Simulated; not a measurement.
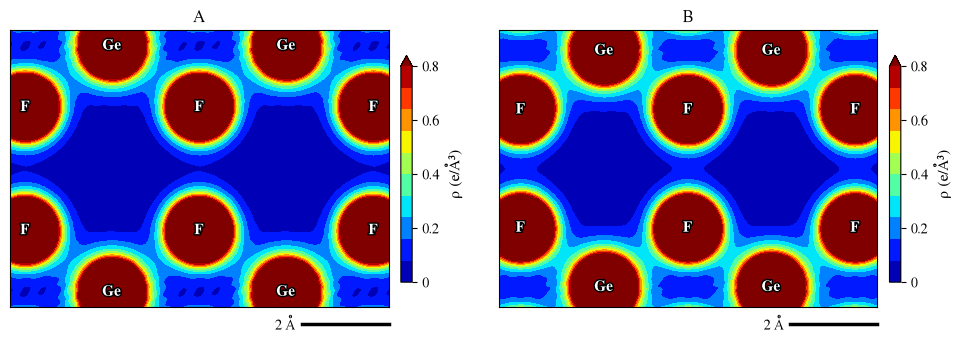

GeF₂. The valence charge density (pseudo) of two cells that differ in size, on the (101̄) plane of each (indices in the axes of the calculation cell), at one length scale and on one colour scale; one has 13.3 and the other 15.0 Å³ an atom.

Space group Fm-3m; a structure generated by program, which may or may not match a known phase.

Theory: DFT PBE, scalar-relativistic, plane waves, PAW.

Core electrons are frozen (PAW), and the valence fields are smoothed inside the atomic spheres.

The larger cell:

```
Ge F
1.0
     1.99668    1.15278    3.26404
    -1.99668    1.15278    3.26404
     0.00000   -2.30557    3.26404
Ge F
1 2
Direct
  0.50000 0.50000 0.50000
  0.25003 0.25003 0.25003
  0.74997 0.74997 0.74997
```

The smaller cell: a = 3.839 Å, b = 3.839 Å, c = 3.839 Å, α = 59.95°, β = 59.95°, γ = 59.95°.

Which is the denser cell? Describe the effect of the change.

Answer. Panel B is the smaller cell, by 11 % in volume. From the larger cell to the smaller, the shortest Ge–F contact goes from 2.45 to 2.35 Å, and the density at its midpoint from 0.23 to 0.28 e/Å³; the pressure goes from −4.3 to 6 GPa.

Of two timed runs behind this (PBE fixed-volume relaxation; inputs of 3 atoms), the shorter took 1.7 s of wall time and the longer 2 s, on one thread of Intel Xeon 6975P-C (Granite Rapids). The hosts were shared, so the times are rough. The program was a development build.
